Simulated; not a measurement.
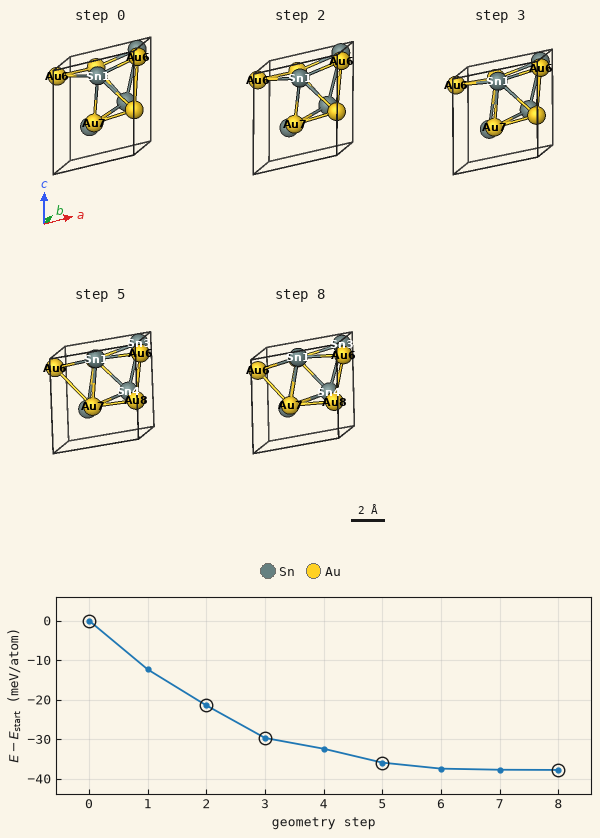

Frames of a relaxation of an amorphous cell of composition SnAu (coarse preliminary run), marked on the history of the run. Style: ball-and-stick. Shown: the cell of the calculation, slightly off an axis.

Case: atoms packed at random at 1.00 times the crystal's volume, relaxed further on a centred mesh.

Computed with DFT PBEsol, scalar-relativistic, plane waves, PAW.

Input
```yaml
crystal:
  lattice:
    - [5.4063184994, -0.4352749382, 0.8207817215]
    - [-0.4378843276, 5.3688828247, 0.0414518509]
    - [0.8409059648, 0.0440877633, 6.3863706411]
  atoms:
    - { symbol: Sn, position: [0.5213678451, 0.1483804165, 0.833947899] }
    - { symbol: Sn, position: [0.3083258366, 0.6766864705, 0.3116243293] }
    - { symbol: Sn, position: [0.8908035569, 0.7151660485, 0.9409397618] }
    - { symbol: Sn, position: [0.7578871781, 0.6897675428, 0.4663320444] }
    - { symbol: Au, position: [0.3979475667, 0.6330532767, 0.8714798544] }
    - { symbol: Au, position: [0.9998376348, 0.2247952622, 0.9169725541] }
    - { symbol: Au, position: [0.4675772414, 0.1889291043, 0.3840071601] }
    - { symbol: Au, position: [0.9619434695, 0.2084891468, 0.4148210608] }
  symmetry: { detect: false }
basis:
  ecutwfc: 420
kpoints:
  mp_grid: { grid: [4, 4, 4] }
hamiltonian:
  xc: pbesol
scf:
  occupations: { method: gaussian, width: 0.1 }
  lower_state_search: "off"
output:
  forces: true
  stress: true
  eigenvalues: true
relax:
  adjacent_minimum: "off"
  f_tol: 0.04
  max_steps: 25
  cell: { stress_tol: 0.3 }
```

Command:
```bash
dft run input.yaml --threads 2 --pin off --max-ram 5120MiB --backend cpu --events-out ev --progress --plain --runs-dir out
```

Q: Describe the path.

A: The run was cut off at its time limit before it had confirmed the relaxation, so the last structure need not be the relaxed one. The largest move relative to the cell is that of Sn1, 0.50 Å roughly along +c. Largest moves by element: Sn 0.50 Å, Au 0.40 Å. Cell: a 5.486 → 5.766 Å (+5.1 %), b 5.387 → 5.427 Å (+0.7 %), c 6.442 → 5.835 Å (−9.4 %), α 89.8° → 92.2°, β 74.0° → 77.9°, γ 99.1° → 101.1°. Volume −2.9 %. Among the contacts that change: Au6–Au7 3.701 → 2.986 Å, Sn1–Au7 3.484 → 2.871 Å, Sn2–Au5 3.783 → 3.236 Å, Sn1–Au8 3.062 → 3.499 Å. Bond angles that change, for instance: Au6–Sn1–Au7 78.3° → 58.3°, Sn4–Sn2–Sn4 141.3° → 159.6°, Sn4–Sn2–Au5 114.7° → 96.7°. Over 8 geometry steps the energy falls by 37.8 meV per atom. The largest force component goes from 0.34 to 0.072 eV/Å. Pressure: 0.69 GPa at the start and 0.04 GPa at the end. The run took 7.1 min on 2 threads of Intel(R) Xeon(R) Processor @ 2.50GHz (Skylake/Cascade Lake), with other jobs on the host, peak memory 0.72 GiB. From step 0 to 2: Sn atoms move most (0.09 Å), volume −0.1 %, energy −21.5 meV per atom. From step 2 to 3: Sn1 moves most (0.15 Å), volume −3.2 %, energy −8.2 meV per atom. From step 3 to 5: Sn1 moves most (0.23 Å), volume +1.2 %, energy −6.2 meV per atom. From step 5 to 8: Au7 moves most (0.20 Å), volume −0.7 %, energy −1.9 meV per atom.

```csv
step,"E − E(0), meV/atom","largest force component, eV/Å","pressure, GPa","volume, Å³/atom"
0,0.00,0.3403,0.69,22.551
1,-12.35,0.5874,-0.39,22.640
2,-21.46,0.1277,-0.42,22.523
3,-29.70,0.1843,1.27,21.797
4,-32.42,0.1621,0.26,21.942
5,-35.94,0.0702,-0.23,22.056
6,-37.46,0.0332,0.02,21.923
7,-37.74,0.0400,0.11,21.883
8,-37.79,0.0723,0.04,21.901
```

Limits of the set-up: the periodic images lie only 5.4 Å apart, so the values are limited by the cell's size.
